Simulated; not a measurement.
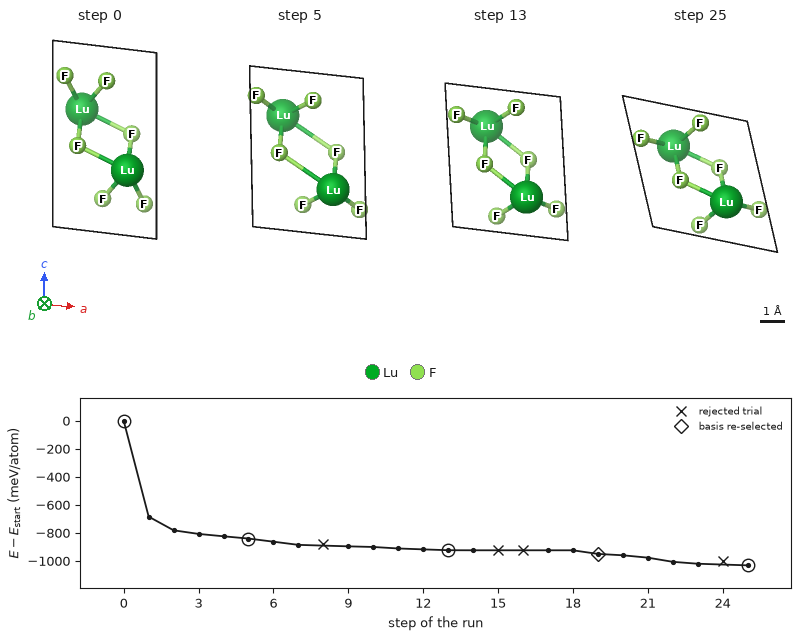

Frames of a relaxation of crystalline LuF3 (built on the TiS3-11 type type), marked on the history of the run. A ball-and-stick model of the cell of the calculation, seen along the b axis.

Computed with an electronic-structure code, DFT, PBEsol, plane waves, PAW.

Input file:
```yaml
crystal:
  lattice:
    - [4.45309972, 0.0, 0.0]
    - [0.0, 3.02277338, 0.0]
    - [-0.94429578, 0.0, 7.88270241]
  atoms:
    - { symbol: Lu, position: [0.28130969, 0.75, 0.64942458] }
    - { symbol: Lu, position: [0.71869031, 0.25, 0.35057542] }
    - { symbol: F, position: [0.88299228, 0.75, 0.18099896] }
    - { symbol: F, position: [0.11700772, 0.25, 0.81900104] }
    - { symbol: F, position: [0.23946641, 0.25, 0.45121338] }
    - { symbol: F, position: [0.76053359, 0.75, 0.54878662] }
    - { symbol: F, position: [0.51919846, 0.25, 0.81751569] }
    - { symbol: F, position: [0.48080154, 0.75, 0.18248431] }
kpoints:
  mp_grid: { grid: [6, 8, 4] }
hamiltonian:
  xc: pbesol
scf:
  occupations: { method: fermi_dirac, width: 0.03 }
relax:
  f_tol: 0.01
  cell: {}
  max_steps: 120
```

Launched with:
```bash
dft run input.yaml --threads 4 --pin off --max-ram 4608MiB --backend cpu --events-out ev --progress --plain --runs-dir out
```

Describe the path.

The run was cut off at its time limit before the relaxation converged, so the last structure is only a point on the way. The largest moves relative to the cell, 0.68 Å, are those of F3 and F4. F3 goes along [1 0 3]. Largest moves by element: F 0.68 Å, Lu 0.26 Å. Cell: a 4.453 → 5.426 Å (+21.8 %), b 3.023 → 3.461 Å (+14.5 %), c 7.939 → 5.727 Å (−27.9 %), β 96.8° → 114.6°. Volume −7.9 %. Some distances before and after: Lu1–F8 4.220 → 2.227 Å, Lu1–F3 3.925 → 2.325 Å, Lu1–F6 2.361 → 3.359 Å, Lu1–Lu1 3.023 → 3.461 Å. New near contacts form, among them: Lu1–F3 (3.93 → 2.33 Å), Lu1–F8 (4.22 → 2.23 Å), Lu2–F4 (3.93 → 2.33 Å), Lu2–F7 (4.22 → 2.23 Å). Near contacts open, among them: Lu1–F6 (2.36 → 3.36 Å), Lu2–F5 (2.36 → 3.36 Å). Among the angles between lasting bonds that change: Lu1–F4–Lu1 86.5° → 101.0°, Lu1–F7–Lu1 86.7° → 97.6°, Lu1–F5–Lu1 88.1° → 99.0°. The space group stays P2_1/m (No. 11). After 20 accepted moves (25 points after the start) the energy has fallen by 1031 meV per atom. Largest force component: 7.9 eV/Å at the start, 0.22 eV/Å at the end. The pressure goes from 13.57 to −1.02 GPa. The line search rejected the trial steps at points 8, 15, 16, 24 of the run, counted from 0. The SCF was repeated once at an unchanged geometry on a basis and grid sized afresh for the cell, which shifted the energy by 25.8 meV per atom at most. Energy changes below include the shifts from bases selected anew. From step 0 to 5: Lu atoms move most (0.44 Å), volume −1.6 %, energy −840 meV per atom. From step 5 to 13: F atoms move most (0.42 Å), volume −6.4 %, energy −83.1 meV per atom. From step 13 to 25: F atoms move most (0.55 Å), energy −108 meV per atom.

Limits of the set-up: without a dispersion correction the spacing of layers or molecules that only dispersion holds together is unreliable.

Cost: the PBEsol relaxation behind this (8 atoms in its input) was stopped at its time limit after 5.7 min of wall time on 4 threads of Arm Neoverse V1, with a peak memory of 0.66 GiB. The host was shared, and the program was a development build.
